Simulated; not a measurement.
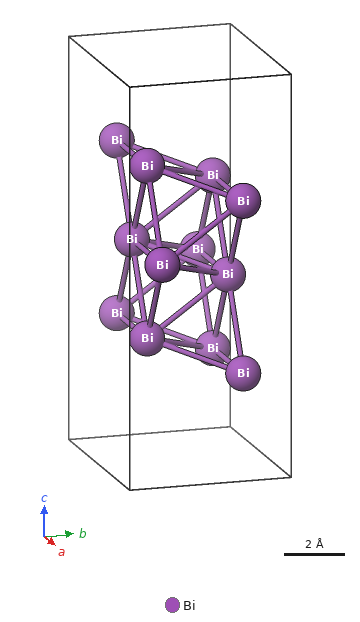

Figure 1. The structure as given in the input (ball-and-stick view of the 2 × 1 repeat of the cell, with the vacuum cut short, seen slightly off an axis). An atom can appear more than once, as a periodic image. Near neighbours in the periodic cell (some may lie outside the picture): Bi has 8 Bi at 3.46 to 3.47 Å; Bi has 10 Bi at 3.46 to 3.47 Å; Bi has 12 Bi at 3.46 to 3.47 Å.

## Single-point calculation, with input and output: Bi (part 1 of 2)

- system: Bi (slab, 6 atoms in the cell)
- method: DFT, LDA, all-electron LAPW, scalar-relativistic, no spin polarisation

Figures and captions count atoms from 1; the log counts them from 0 in places.

### The input
```yaml
crystal:
  lattice:
    - [3.4588773417, 0.0, 0.0]
    - [0.0, 5.6736239478, 0.0]
    - [0.0, 0.0, 22.9894]
  atoms:
    - { symbol: Bi, position: [0.75, 0.75, 0.3479855241] }
    - { symbol: Bi, position: [0.25, 0.25, 0.3914182318] }
    - { symbol: Bi, position: [0.25, 0.75, 0.4782836462] }
    - { symbol: Bi, position: [0.75, 0.25, 0.5217163538] }
    - { symbol: Bi, position: [0.75, 0.75, 0.6085817682] }
    - { symbol: Bi, position: [0.25, 0.25, 0.6520144759] }
kpoints:
  mp_grid: { grid: [12, 7, 1] }
scf:
  occupations: { method: fermi_dirac, width: 0.08 }
hamiltonian:
  xc: lda
  pseudopotentials: { kind: all_electron, lapw: { basis_error: 0.001 } }
output:
  forces: true
  stress: true
  eigenvalues: true
  populations: true
  dos: { projected: true, de: 0.2, e_range: [-14, 8] }
efield:
  axis: 3
  amplitude: 0
  dipole_correction: true
```

Launched with:
```bash
dft run input.yaml --threads 2 --pin off --max-ram 4096MiB --backend cpu --events-out ev --progress --plain --runs-dir out
```

### The program's output
```
Bi: projections on atomic orbitals take those of the free atom 1s2 2s2 2p6 3s2 3p6 3d10 4s2 4p6 4d10 4f14 5s2 5p6 5d10 6s2 6p3, of charge +0.00 (hamiltonian.pseudopotentials.projection_atoms)
LAPW: plane waves up to 6.404 Å⁻¹, error target 1.0e-3 eV per atom; small_component_spin mean_spin; Bi in spheres of 1.729 Å, 37 of its electrons in bands, Dirac shells [] (how accurate: hamiltonian.pseudopotentials.lapw.basis_error, Limitations)
Engine: dft, x86_64-unknown-linux-gnu
Pseudopotentials: kind: all_electron
Pseudopotential: Bi, LAPW, valence charge 37, lapw/all_electron/scalar/gaussian/Bi, Koelling and Harmon's equation, gaussian nucleus
Functional definition: SPW92
  exchange = slater_x
  correlation = pw_c
Crystal: 6 atoms, lattice volume = 451.152 Å³
Basis set: ecut = 156.26341261855964 eV, 1999 PW (Γ), exchange–correlation at level 2
Bands: 134, of which v1, the nominal top of the filled ones, is band 111 counted from 1 (110 counted from 0)
Symmetry: 4 space group operations
k-points: 28 of 84
Non-local potential: Bi, projectors of the file, none
Initial density: superposition of atomic densities (neutral atoms: chi_scale 0, normalization atom)
Initial wavefunctions: plane waves of lowest kinetic energy (no species holds an atomic orbital)
Functional: x = slater, c = lda
iter 1 solved again at ethr=1.17e-4 eV; its pass at ethr=1.00e-1 eV (dr2=2.59e-1 eV) is discarded
SCF iter   1: F=—  HF=-3512371.426689 eV  |F-HF|=—  |Δ(HF+E_count)|=         —  Δρ=3.65e-3  dr2=2.59e-1  ethr=1.17e-4  p=-0.000 e·Å  D=-6.58e-14 V/Å  ΔV_dip=0.00 eV  dr2_dipole=1.82e-12  V_vac-E_F(+/−)=4.77/4.77 eV  ⟨swp⟩=3.2  Hψ=23453  notcnv=0
efield: sawtooth ramp at fractional position 0.9500 (placed from the atoms, in the widest stretch of the axis that holds none; the zero of the levels goes with the place), width 0.1000; the density the first Hamiltonian is built on has a dipole p = 0.000 e·Å; the dipole correction subtracts the counter field D = 2.02e-13 V/Å, which shifts the + side's vacuum level by -0.00 eV against the − side's; the planar-averaged density in the ramp window peaks in size at 1.3e-6 e/Å³
preconditioner: auto → LDOS  [metal: Δε(μ)=0.008 eV  Ē_g=21.988 eV  σ=0.080 eV  W_gap=0.03  n_scr=118 (ndim 8)  ℏωp=16.6 eV  f_vac=0.581  D(μ)=3.88/eV (n_scr^D=18)  β→1.0]
SCF iter   2: F=—  HF=-3512371.350708 eV  |F-HF|=—  |Δ(HF+E_count)|=   7.60e-2  Δρ=1.95e-3  dr2=6.58e-2  ethr=1.17e-4  p=-0.000 e·Å  D=-1.87e-7 V/Å  ΔV_dip=0.00 eV  dr2_dipole=1.42e-11  V_vac-E_F(+/−)=4.18/4.18 eV  ⟨swp⟩=3.0  Hψ=11948  notcnv=0
SCF iter   3: F=—  HF=-3512371.323172 eV  |F-HF|=—  |Δ(HF+E_count)|=   2.75e-2  Δρ=6.36e-4  dr2=1.24e-2  ethr=2.96e-5  p=0.000 e·Å  D=2.62e-8 V/Å  ΔV_dip=-0.00 eV  dr2_dipole=2.67e-12  V_vac-E_F(+/−)=4.27/4.27 eV  ⟨swp⟩=3.0  Hψ=11477  notcnv=0
iter 4 solved again at ethr=1.44e-7 eV; its pass at ethr=5.57e-6 eV (dr2=3.20e-4 eV) is discarded
SCF iter   4: F=—  HF=-3512371.317070 eV  |F-HF|=—  |Δ(HF+E_count)|=         —  Δρ=1.56e-4  dr2=3.20e-4  ethr=1.44e-7  p=-0.000 e·Å  D=-3.91e-8 V/Å  ΔV_dip=0.00 eV  dr2_dipole=3.65e-14  V_vac-E_F(+/−)=4.21/4.21 eV  ⟨swp⟩=2.0  Hψ=18720  notcnv=0
the basis was enlarged: its passes take 280.7 KiB over the memory plan, 2 of 2 planned eigensolver slots
SCF iter   5: F=—  HF=-3512371.316926 eV  |F-HF|=—  |Δ(HF+E_count)|=   1.44e-4  Δρ=4.65e-5  dr2=3.63e-5  ethr=1.44e-7  p=-0.000 e·Å  D=-4.99e-8 V/Å  ΔV_dip=0.00 eV  dr2_dipole=4.10e-13  V_vac-E_F(+/−)=4.19/4.19 eV  ⟨swp⟩=3.0  Hψ=11329  notcnv=0
SCF iter   6: F=—  HF=-3512371.316926 eV  |F-HF|=—  |Δ(HF+E_count)|=   4.58e-7  Δρ=1.54e-5  dr2=1.93e-6  ethr=1.64e-8  p=-0.000 e·Å  D=-6.98e-9 V/Å  ΔV_dip=0.00 eV  dr2_dipole=1.23e-14  V_vac-E_F(+/−)=4.18/4.18 eV  ⟨swp⟩=3.0  Hψ=11296  notcnv=0
SCF iter   7: F=—  HF=-3512371.316925 eV  |F-HF|=—  |Δ(HF+E_count)|=   6.60e-7  Δρ=4.46e-6  dr2=1.61e-7  ethr=8.70e-10  p=-0.000 e·Å  D=-1.15e-8 V/Å  ΔV_dip=0.00 eV  dr2_dipole=3.05e-15  V_vac-E_F(+/−)=4.18/4.18 eV  ⟨swp⟩=3.0  Hψ=11151  notcnv=0
SCF iter   8: F=-3512371.316926 eV  HF=-3512371.316926 eV  |F-HF|=2.93e-8  |Δ(HF+E_count)|=   2.95e-7  Δρ=1.10e-6  dr2=1.02e-8  ethr=7.24e-11  p=-0.000 e·Å  D=-1.38e-9 V/Å  ΔV_dip=0.00 eV  dr2_dipole=9.48e-16  V_vac-E_F(+/−)=4.18/4.18 eV  ⟨swp⟩=3.0  Hψ=11349  notcnv=0
SCF 1 converged in 8 iterations: F = -3512371.316926 eV  dr2 = 1.02e-8
```

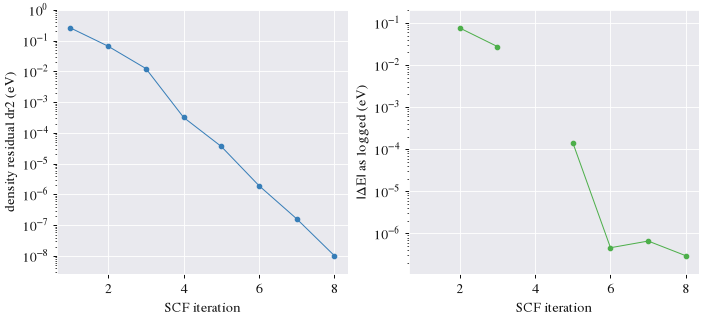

Figure 2. Convergence of the self-consistent field: density residual dr2 and size of the energy change against the SCF iteration. The residual falls at every step.

```
SCF converged after 8 iterations
Free energy (F): -3512371.316926 eV
Harris-Foulkes:  -3512371.316926 eV  (|F-HF|=2.93e-8)
Internal energy: -3512371.227729 eV  (E = F + TS)
E sigma→0 (E₀):  -3512371.272327 eV
Entropy (-TS):   -0.089197 eV (-14.866 meV/atom)
Fermi energy:    4.027005 eV
Dipole field:    D = -0.000000 V/Å  (p = -0.000000 e·Å, saw-weighted, corrected)
Work function:   Φ+ = 4.1802 eV   Φ− = 4.1802 eV
Levels:          The Fermi level and band energies are counted from a zero that moves with the ramp; work functions are not
--- Per-component energies (eV) ---
  E_band       = -18285.898876
  E_kinetic    = 4064861.301197
  E_xc         = -62953.181420
  E_efield     = 0.000000  (sawtooth field / dipole correction)
  E_electrostatic = -7514279.347505  (all electrons and nuclei)
  E_smearing   = -0.089197  (= −TS)
  E_closure    = 0.000000  (closes the sum)
  E_atoms      = -3512345.733802  (free atoms, spherical and without spin; not in F)
  Σ components = -3512371.316926   (vs F -3512371.316926, Δ=0.00e0)
  Basis errors (estimates in eV, not in F): energy 3.0e-4 per atom: plane waves 2.8e-4 (1.6e-4 summed), levels above the bands 2.4e-44, relativity 1.2e-8, radial functions 1.4e-5, core shells 6.8e-10; eigenvalues (radial functions only) 4.7e-7; not estimated: angular momenta, meshes, grids; target (lapw.basis_error) 1.0e-3; muffin-tin radii Bi 1.729 Å
--- Forces (eV/Å), atoms counted from 1 ---
  atom   1  Bi     0.00000000    -0.00000000     0.44424800
  atom   2  Bi    -0.00000000    -0.00000000    -0.18817776
  atom   3  Bi     0.00000000    -0.00000000    -0.30205841
  atom   4  Bi    -0.00000000     0.00000000     0.30205839
  atom   5  Bi     0.00000000     0.00000000     0.18817779
  atom   6  Bi    -0.00000000     0.00000000    -0.44424799
  max |Σ_I F_I| component: 2.30e-8 eV/Å
--- Stress (GPa, compression-positive) ---
       -1.437081      -0.000000       0.000000
       -0.000000      -1.193627      -0.000000
        0.000000      -0.000000      -0.660576
  P = ⅓ Tr σ = -1.0971 GPa (-10.971 kbar)
--- Band table (eV; the first three rows and the last of 28) ---
  k-point 0: bands = ["-149.5587", "-149.5586", "-149.3840", "-149.3840", "-149.3295", "-149.3295", "-144.8081", "-144.8081", "-144.8079", "-144.8079", "-144.8024", "-144.8024", "-144.8008", "-144.8008", "-144.7982", "-144.7982", "-144.7938", "-144.7938", "-144.7933", "-144.7933", "-144.6394", "-144.6394", "-144.6392", "-144.6392", "-144.6331", "-144.6331", "-144.6306", "-144.6306", "-144.6287", "-144.6287", "-144.6213", "-144.6212", "-144.6211", "-144.6211", "-144.5826", "-144.5826", "-144.5824", "-144.5824", "-144.5818", "-144.5818", "-144.5807", "-144.5807", "-144.5803", "-144.5803", "-144.5781", "-144.5781", "-144.5780", "-144.5780", "-87.6914", "-87.6910", "-87.6703", "-87.6702", "-87.6631", "-87.6618", "-87.5135", "-87.5135", "-87.4943", "-87.4943", "-87.4853", "-87.4853", "-87.4448", "-87.4448", "-87.4395", "-87.4395", "-87.4377", "-87.4377", "-19.1912", "-19.1388", "-19.1059", "-19.0753", "-19.0709", "-19.0531", "-19.0528", "-19.0503", "-19.0445", "-18.9692", "-18.9617", "-18.9587", "-18.8921", "-18.8920", "-18.8819", "-18.8796", "-18.8778", "-18.8745", "-18.8714", "-18.8516", "-18.8233", "-18.8200", "-18.8023", "-18.8008", "-18.7981", "-18.7914", "-18.7741", "-18.7729", "-18.7358", "-18.7357", "-9.7145", "-8.6642", "-7.5502", "-6.7104", "-6.0455", "-5.8159", "-1.2303", "-0.0448", "0.1250", "1.2406", "1.2808", "2.8608", "3.3775", "4.7606", "5.1411", "5.8154", "5.8594", "5.9168", "7.0551", "7.1140", "7.8107", "7.9106", "8.1617", "8.7618", "8.7649", "8.8341", "9.2475", "9.3538", "10.0975", "10.3892", "10.5699", "10.6808", "11.3083", "11.4156", "11.7006", "11.9068", "12.0840", "12.7261"]
```

The run behind this (6 atoms in its input) took 1.7 min of wall time on 2 threads of Intel Xeon 6975P-C (Granite Rapids), with a peak memory of 1.3 GiB. The host was shared, so the time is rough. The program was a development build.
